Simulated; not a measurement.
**Run report: C62N (charge +1), geometry relaxation (part 2 of 2)**

Continued. System: C62N (defect cell, 63 atoms in the cell, total charge +1). Method: DFT PBEsol, scalar-relativistic, plane waves, PAW, PAW set soft_1, no spin polarisation; cutoff 420 eV, 2×2×2 k-mesh, Gaussian smearing of 0.05 eV. It belongs to a series of runs on one base structure; here: end point B relaxed.

Output, continued:
```
  atom  48  C     -0.00375071    -0.00472975     0.00488751
  atom  49  C     -0.00076371     0.00076371     0.00103074
  atom  50  C     -0.00276502     0.00321399    -0.00321399
  atom  51  C      0.00263023     0.00293771    -0.00211118
  atom  52  N     -0.00180874     0.00180874    -0.00180874
  atom  53  C     -0.00224202     0.00081495    -0.00224202
  atom  54  C      0.00488751     0.00375071     0.00472975
  atom  55  C     -0.00009050     0.00340724     0.00391746
  atom  56  C     -0.00232613    -0.00954452     0.00954452
  atom  57  C      0.00077248    -0.00077248    -0.00210955
  atom  58  C      0.00954452     0.00232613     0.00954452
  atom  59  C     -0.00150863     0.00112050    -0.00150863
  atom  60  C      0.00102848     0.00275903     0.00264391
  atom  61  C     -0.00427725     0.00427725     0.00500524
  atom  62  C      0.00472975     0.00375071     0.00488751
  atom  63  C      0.00391746     0.00340724    -0.00009050
  max |Σ_I F_I| component: 2.11e-6 eV/Å
--- Band table (eV) ---
  k-point 0: bands = ["-8.5631", "-6.9670", "-6.2437", "-6.2437", "-6.2359", "-6.2359", "-5.9264", "-4.9311", "-4.1420", "-4.1420", "-4.0804", "-4.0804", "-4.0598", "-4.0598", "-3.9849", "-3.9797", "-3.9668", "-3.9668", "-3.3169", "-2.9435", "-2.7243", "-2.7243", "-2.2957", "-0.4176", "-0.4176", "-0.4149", "-0.3992", "-0.1667", "0.1329", "0.1329", "0.3123", "0.3123", "0.4542", "0.6540", "0.8415", "0.8415", "0.9560", "0.9560", "0.9855", "1.0297",
      "1.0297", "1.0714", "1.1472", "1.1472", "2.9924", "3.8971", "3.8971", "4.0584", "4.1396", "4.1633", "4.1662", "4.1662", "4.2775", "4.2775", "4.3696", "4.3696", "4.4790", "4.4790", "4.5235", "4.5568", "4.5568", "4.5572", "4.6189", "4.6189", "4.6335", "4.8715", "4.9010", "4.9563", "4.9563", "5.1549", "5.1549", "5.2071", "5.2677", "5.2677", "5.2971", "5.2971", "5.3278", "5.9607", "5.9681", "5.9681",
      "6.5428", "6.5428", "6.6666", "6.8585", "6.8973", "6.8973", "7.3913", "8.3184", "8.3184", "8.3732", "8.4344", "8.4344", "8.5969", "8.5969", "8.6875", "8.7078", "8.7240", "8.7240", "8.8270", "8.8270", "8.8919", "9.2287", "9.2545", "9.2545", "9.6102", "9.6102", "9.7450", "9.7981", "9.7981", "9.8632", "9.9455", "9.9455", "10.0174", "10.0190", "10.0622", "10.0622", "10.1278", "10.1278", "10.1803", "10.1803",
      "10.2833", "10.6085", "11.9857", "12.3107", "12.3107", "13.5634", "14.4470", "14.4470", "17.1895", "17.3241", "17.3241", "17.4582", "17.4582", "17.4644", "17.6776", "17.7360", "17.7360", "17.8084", "17.8084", "18.1116", "18.7980", "18.7980", "18.8616", "20.4573", "20.7057", "20.7208", "20.7208", "20.7650", "20.7650", "20.9341", "20.9341", "20.9710", "20.9739", "20.9739", "21.0696", "21.1533", "21.3058", "21.3058", "21.4097", "21.5353",
      "21.5353", "21.7162", "21.7162", "21.8645", "21.8794", "21.8794", "22.4170", "22.5853", "22.5853", "22.7101", "22.7901", "22.8446", "22.8446", "22.9080", "22.9259", "22.9259", "22.9629", "22.9629", "23.0082", "23.1487", "23.1487", "23.3022", "23.3022", "23.3676", "23.3909", "23.3909", "23.4235", "23.4397", "23.5331"]
  k-point 1: bands = ["-8.1122", "-7.8977", "-6.5488", "-5.7639", "-5.6910", "-5.6715", "-5.6571", "-5.6441", "-5.6018", "-5.2720", "-4.2924", "-3.6596", "-3.5813", "-3.5693", "-3.5371", "-3.5267", "-3.5007", "-3.4975", "-3.4192", "-2.8496", "-1.9792", "-1.6052", "-1.5936", "-1.5710", "-1.5274", "-1.4944", "-1.4744", "-0.8733", "0.2451", "0.4301", "0.4935", "0.5271", "0.5696", "0.5949", "0.6096", "0.9522", "1.2062", "1.2921", "1.3226", "1.3351",
      "1.5063", "1.6023", "1.6142", "1.9694", "2.3928", "2.4114", "2.4339", "2.5267", "2.5894", "2.7131", "2.7311", "3.7678", "3.8671", "3.9597", "4.0008", "4.0183", "4.0418", "4.1613", "4.3342", "4.3623", "4.5191", "5.2773", "5.4929", "5.5288", "5.5756", "5.5966", "5.6571", "5.7162", "5.7328", "5.7718", "6.2469", "6.2472", "6.3930", "6.4076", "6.4486", "6.5934", "6.6569", "6.9584", "7.0347", "7.1064",
      "7.1675", "7.2167", "7.2820", "7.3010", "7.3374", "7.3464", "7.3826", "7.4029", "7.4259", "7.4376", "7.4579", "7.4691", "7.4715", "7.4957", "7.8746", "8.0020", "8.0222", "8.0513", "8.1231", "8.2828", "8.3521", "8.3701", "8.7129", "8.8782", "9.3581", "9.6573", "9.6720", "9.7967", "9.8368", "9.9117", "9.9910", "10.0152", "10.0280", "10.0434", "10.0658", "10.0787", "10.1396", "10.2096", "10.6958", "10.8491",
      "10.8893", "11.0099", "11.1051", "11.1100", "11.9407", "13.0121", "13.9566", "14.1807", "17.0576", "17.1558", "18.0467", "18.4301", "19.1434", "19.3503", "19.4044", "19.4434", "19.4710", "19.4938", "19.5798", "19.5809", "19.6095", "19.6144", "19.6366", "19.7309", "19.7921", "19.8548", "19.9433", "19.9663", "19.9959", "20.0964", "20.6746", "20.7403", "20.7787", "20.8068", "20.8743", "20.9820", "21.0108", "21.0382", "21.0542", "21.0839",
      "21.1270", "21.1568", "21.3473", "21.3599", "21.4252", "21.4646", "21.5250", "21.5825", "21.7401", "21.8536", "21.9087", "21.9268", "22.0556", "22.0958", "22.2234", "22.3857", "22.4033", "22.4960", "22.6927", "22.8687", "22.8968", "22.9122", "22.9348", "22.9519", "22.9525", "22.9967", "23.0803", "23.0826", "23.1507"]
  k-point 2: bands = ["-7.7708", "-7.3749", "-7.3735", "-7.2291", "-5.8856", "-5.1706", "-5.1683", "-5.1424", "-5.1120", "-5.1115", "-5.1043", "-4.6865", "-3.5298", "-3.0235", "-3.0146", "-2.9527", "-2.9397", "-2.9358", "-2.8693", "-2.4933", "-2.1362", "-1.7680", "-1.7439", "-1.7330", "-1.6932", "-1.6892", "-1.6508", "-1.0245", "-0.2362", "-0.0254", "-0.0247", "0.1794", "0.4487", "0.4856", "0.5231", "0.5497", "0.6786", "0.7245", "0.8387", "0.9541",
      "1.1240", "1.2547", "1.3601", "2.4005", "3.4233", "3.4406", "3.4885", "3.5766", "3.6229", "3.6899", "3.6922", "3.7518", "3.8052", "3.8319", "3.8545", "3.8664", "3.8961", "3.9239", "3.9390", "3.9779", "4.1484", "4.3727", "4.4664", "5.5229", "5.6916", "5.7922", "5.8517", "5.9354", "5.9957", "6.0405", "6.1461", "6.2976", "6.3155", "6.4541", "6.4836", "6.5936", "6.6490", "6.7795", "6.8265", "6.8307",
      "6.9396", "6.9805", "7.0132", "7.0471", "7.2059", "7.2477", "7.3025", "7.4835", "7.5610", "7.6469", "7.7076", "8.0443", "8.2111", "8.2407", "8.2737", "8.3309", "8.3319", "8.3709", "8.5204", "8.5543", "8.8305", "8.9921", "9.0087", "9.1490", "9.2333", "9.3214", "9.3423", "9.3462", "9.3846", "9.4658", "9.5109", "9.5878", "9.5882", "9.6316", "9.6683", "9.7074", "9.7177", "9.7532", "9.7782", "9.7956",
      "11.1713", "11.3885", "11.4092", "12.0785", "12.1443", "12.9792", "13.9800", "14.3155", "18.3400", "18.4831", "18.5795", "18.8629", "18.9193", "19.1094", "19.1799", "19.2035", "19.2608", "19.2793", "19.3318", "19.4152", "19.5813", "19.6645", "19.6720", "19.7760", "19.7957", "19.8700", "19.8819", "19.9052", "20.1314", "20.1620", "20.3672", "20.4734", "20.7271", "20.8891", "20.9280", "20.9289", "21.0102", "21.0185", "21.0393", "21.0579",
      "21.1119", "21.1696", "21.1741", "21.2635", "21.3125", "21.3284", "21.3609", "21.3643", "21.5128", "21.5129", "21.6135", "21.7326", "21.7437", "21.7439", "21.8500", "21.9806", "22.1690", "22.2437", "22.3341", "22.3690", "22.4002", "22.4786", "22.6690", "22.7336", "22.7602", "22.8834", "22.8856", "22.8952", "22.9006"]
  k-point 3: bands = ["-7.5447", "-6.8423", "-6.8423", "-6.8034", "-6.7772", "-6.7706", "-6.7706", "-6.4292", "-4.0530", "-2.7091", "-2.7091", "-2.6197", "-2.6197", "-2.5338", "-2.5338", "-2.5097", "-2.4832", "-2.4830", "-2.4830", "-2.4753", "-2.4753", "-2.4674", "-2.4643", "-2.4643", "-2.4608", "-2.4405", "-2.4405", "-2.4076", "-2.3750", "-2.2867", "-2.2867", "-0.3489", "1.6521", "1.8766", "1.8766", "1.9879", "2.0307", "2.0307", "2.0591", "2.0813",
      "2.1029", "2.1029", "2.1400", "2.1400", "2.1685", "2.1685", "2.1705", "2.1869", "2.1947", "2.1947", "2.2325", "2.2325", "2.5434", "2.8042", "2.8042", "4.5301", "5.6722", "5.6722", "5.8076", "5.9816", "5.9816", "6.0345", "6.0956", "6.0969", "6.0969", "6.1355", "6.1569", "6.1569", "6.1823", "6.2009", "6.2009", "6.2192", "6.2376", "6.2476", "6.2476", "6.2585", "6.2718", "6.2718", "6.2883", "6.3060",
      "6.3060", "6.3422", "6.3960", "6.3960", "6.9664", "6.9927", "6.9927", "7.5889", "7.5889", "7.8325", "7.8674", "7.8674", "8.0095", "8.0095", "8.0237", "8.0380", "8.0457", "8.0457", "8.0565", "8.0637", "8.0637", "8.0690", "8.1214", "8.1290", "8.1290", "8.1639", "8.1639", "8.2721", "9.4511", "9.6606", "9.6606", "10.3665", "10.9441", "10.9441", "11.0345", "11.0345", "11.1032", "11.1346", "11.1346", "11.1417",
      "11.1905", "11.1905", "11.2244", "11.2244", "11.2936", "13.2547", "14.2964", "14.2964", "18.2578", "18.7570", "18.7570", "18.8050", "18.8093", "18.8180", "18.8180", "18.8793", "18.8793", "18.9345", "18.9345", "18.9572", "18.9802", "18.9802", "19.0046", "19.0241", "19.0343", "19.0343", "19.3003", "19.3003", "19.3187", "19.5533", "19.5533", "19.8156", "20.4860", "20.5702", "20.5702", "20.5887", "20.5887", "20.6873", "20.6873", "20.7038",
      "20.7309", "20.7309", "20.7485", "20.8538", "20.8538", "20.9192", "20.9798", "21.1088", "21.1088", "21.1255", "21.1816", "21.1816", "21.8820", "22.1993", "22.1993", "22.4371", "23.8671", "23.9543", "23.9543", "24.0812", "24.1210", "24.1210", "24.1569", "24.1935", "24.1935", "24.2153", "24.2316", "24.2316", "24.2778"]
--- Relaxed structure (5 steps of the walk, 5 accepted, 0 SCFs on fresh bases) ---
  F+E_penalty+E_count = -15679.98222475 eV   max|allowed force component| = 9.545e-3 eV/Å
  atoms:
    - { symbol: C, position: [0.49983980019569035, 0.00016019980430961295, -0.00016019980430961295] }
    - { symbol: C, position: [0.6250052589835424, 0.12582496521777448, 0.12500525898354228] }
    - { symbol: C, position: [0.7503746828080886, 0.2511371389269451, 0.0008808063478279233] }
    - { symbol: C, position: [0.8757231189715008, 0.3779835096969105, 0.12706496408009668] }
[...]
    - { symbol: C, position: [0.7495099210472617, 0.0014555009228326774, 0.2495099210472617] }
    - { symbol: C, position: [0.8754467364823144, 0.12528125203249166, 0.37544673648231447] }
    - { symbol: C, position: [-0.0005354748857282368, 0.0002926064201364761, -0.0002926064201364761] }
    - { symbol: C, position: [0.1258018757141101, 0.124337692223151, 0.12496107630292169] }
    - { symbol: C, position: [0.25011426085633875, 0.24988573914366125, 0.0007686317650375849] }
    - { symbol: C, position: [0.37566230777684895, 0.37419812428588983, 0.12496107630292169] }
    - { symbol: C, position: [0.49970739357986355, 0.5005354748857282, -0.0002926064201364761] }
    - { symbol: C, position: [0.6231970423009624, 0.6262489062948599, 0.12319704230096243] }
    - { symbol: C, position: [0.7495099210472617, 0.7504900789527382, -0.0014555009228326774] }
    - { symbol: C, position: [0.87375109370514, 0.8768029576990375, 0.12319704230096243] }
    - { symbol: C, position: [0.24886286107305486, -0.0008808063478279231, 0.2503746828080886] }
    - { symbol: C, position: [0.37624054104470894, 0.12375945895529099, 0.3744654678763785] }
    - { symbol: C, position: [0.5008808063478278, 0.2511371389269451, 0.2503746828080886] }
    - { symbol: C, position: [0.6270649640800966, 0.3779835096969105, 0.3757231189715008] }
    - { symbol: C, position: [0.7497180780596732, 0.5062055109146724, 0.24971807805967322] }
    - { symbol: C, position: [0.49970739357986355, 0.00029260642013647617, 0.49946452511427175] }
    - { symbol: C, position: [0.6249610763029217, 0.124337692223151, 0.62580187571411] }
    - { symbol: C, position: [0.7540015864782789, 0.25310047822749304, 0.4991580226035578] }
    - { symbol: C, position: [0.8691737658626844, 0.36315491268738154, 0.6368450873126182] }
    - { symbol: C, position: [0.7503746828080886, -0.0008808063478279231, 0.7488628610730549] }
    - { symbol: C, position: [0.8744654678763785, 0.12375945895529099, 0.8762405410447089] }
    - { symbol: C, position: [2.3734812516216435e-5, 0.4999762651874838, 0.0004185214401332284] }
    - { symbol: C, position: [0.12201649030308946, 0.6242768810284991, 0.12706496408009668] }
    - { symbol: C, position: [0.24886286107305486, 0.7496253171919113, 0.0008808063478279231] }
    - { symbol: C, position: [0.3741750347822254, 0.8749947410164575, 0.12500525898354228] }
    - { symbol: C, position: [-0.0008419773964421524, 0.25310047822749304, 0.254001586478279] }
    - { symbol: C, position: [0.13684508731261835, 0.36315491268738154, 0.3691737658626844] }
    - { symbol: C, position: [0.24689952177250696, 0.5008419773964422, 0.254001586478279] }
    - { symbol: C, position: [0.3747187479675083, 0.6245532635176855, 0.37544673648231447] }
    - { symbol: C, position: [0.4985444990771673, 0.7504900789527382, 0.2495099210472617] }
    - { symbol: C, position: [0.6231970423009624, 0.8768029576990375, 0.37375109370514] }
    - { symbol: C, position: [2.3734812516216398e-5, -0.0004185214401332283, 0.5000237348125162] }
    - { symbol: C, position: [0.1251305611711142, 0.12372500537832698, 0.6251305611711142] }
    - { symbol: C, position: [0.24959399045368721, 0.25040600954631276, 0.5015008392922771] }
    - { symbol: C, position: [0.37627499462167296, 0.37486943882888585, 0.6251305611711142] }
    - { symbol: C, position: [0.5004185214401332, 0.4999762651874838, 0.5000237348125162] }
    - { symbol: C, position: [0.6270649640800966, 0.6242768810284991, 0.6220164903030896] }
    - { symbol: C, position: [0.7497180780596732, 0.7502819219403267, 0.49379448908532764] }
    - { symbol: C, position: [0.8757231189715008, 0.8729350359199033, 0.6220164903030896] }
    - { symbol: C, position: [0.25011426085633875, -0.0007686317650375848, 0.7501142608563387] }
    - { symbol: C, position: [0.3752207067704759, 0.12477929322952398, 0.8752207067704758] }
    - { symbol: C, position: [0.5007686317650376, 0.24988573914366125, 0.7501142608563387] }
    - { symbol: C, position: [0.6249610763029217, 0.37419812428588983, 0.875662307776849] }
    - { symbol: C, position: [0.7540015864782789, 0.5008419773964422, 0.746899521772507] }
    - { symbol: C, position: [0.8754467364823144, 0.6245532635176855, 0.8747187479675081] }
    - { symbol: C, position: [-0.006205510914672274, 0.7502819219403267, 0.24971807805967322] }
    - { symbol: C, position: [0.12201649030308946, 0.8729350359199033, 0.3757231189715007] }
    - { symbol: N, position: [-0.1359909582289597, 0.6359909582289597, 0.3640090417710403] }
    - { symbol: C, position: [0.13684508731261835, 0.6308262341373155, 0.6368450873126181] }
    - { symbol: C, position: [0.24689952177250696, 0.745998413521721, 0.4991580226035578] }
    - { symbol: C, position: [0.37566230777684895, 0.8750389236970781, 0.62580187571411] }
    - { symbol: C, position: [0.0015008392922771455, 0.25040600954631276, 0.7495939904536871] }
    - { symbol: C, position: [0.1251305611711142, 0.37486943882888585, 0.876274994621673] }
    - { symbol: C, position: [0.24959399045368721, 0.4984991607077229, 0.7495939904536871] }
    - { symbol: C, position: [0.37624054104470894, 0.6255345321236214, 0.8762405410447089] }
    - { symbol: C, position: [0.5008808063478278, 0.7496253171919113, 0.7488628610730549] }
    - { symbol: C, position: [0.6250052589835424, 0.8749947410164575, 0.8741750347822255] }
    - { symbol: C, position: [-0.0008419773964421533, 0.745998413521721, 0.746899521772507] }
    - { symbol: C, position: [0.1258018757141101, 0.8750389236970781, 0.875662307776849] }
```

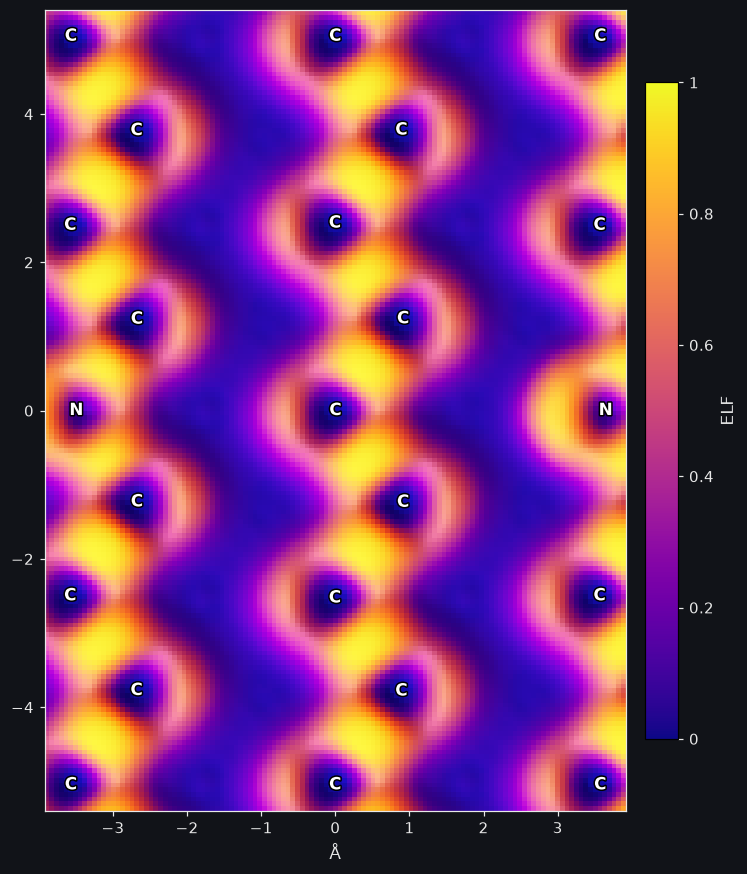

Fig. 1: Electron localisation function on the (101) plane of the calculation cell. The section cuts through C and N sites. C–C (1.58 Å): the ELF peaks at about 0.95 between the atoms (a shared electron pair). The plotted fields are those of the smooth pseudo-waves, so they aren't physical inside the PAW spheres.

Cost: the PBEsol relaxation behind this (63 atoms in its input) took 28 s of wall time on 4 threads of Arm Neoverse V1, with a peak memory of 1.7 GiB. Launch command: `dft run input.yaml --threads 4 --pin off --max-ram 10240MiB --backend cpu --events-out ev --progress --plain --runs-dir out`. The host was shared, so the time is rough. The program was a development build.
